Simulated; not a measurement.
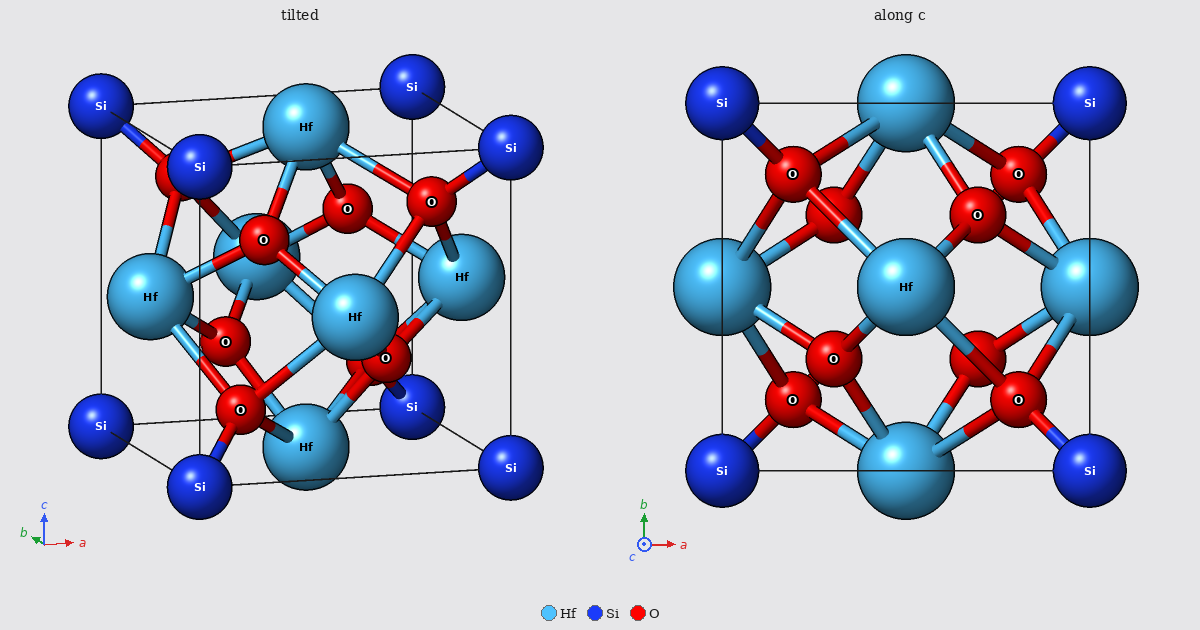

We look at a ball-and-stick model of the crystal slightly off an axis and along the c axis. The wireframe shows the conventional unit cell.

Hf₃SiO₈, space group P-43m (No. 215), a = 5.04 Å, b = 5.04 Å, c = 5.04 Å, α = 90.00°, β = 90.00°, γ = 90.00°.

Method used: DFT, PBE, plane waves, PAW. It ran with a kinetic-energy cutoff of 420 eV, a 6×6×6 k-point grid, Fermi-Dirac smearing of 0.02 eV, no spin polarisation.

Is the electronic structure metallic or gapped?

An insulator at this level, with a gap of 4.23 eV, indirect; the smallest direct gap is 4.26 eV.

Origin of the cell: a structure type filled with these elements by a generator (whether the compound takes this form wasn't checked). What is shown is the relaxed result from DFT, PBE, plane waves, PAW.

The PBE relaxation behind this (12 atoms in its input) took 6.2 min of wall time on one NVIDIA H100 GPU, with 2 threads of AMD EPYC 7R13 (Zen 3). The host was shared, so the time is rough. The program was a development build.
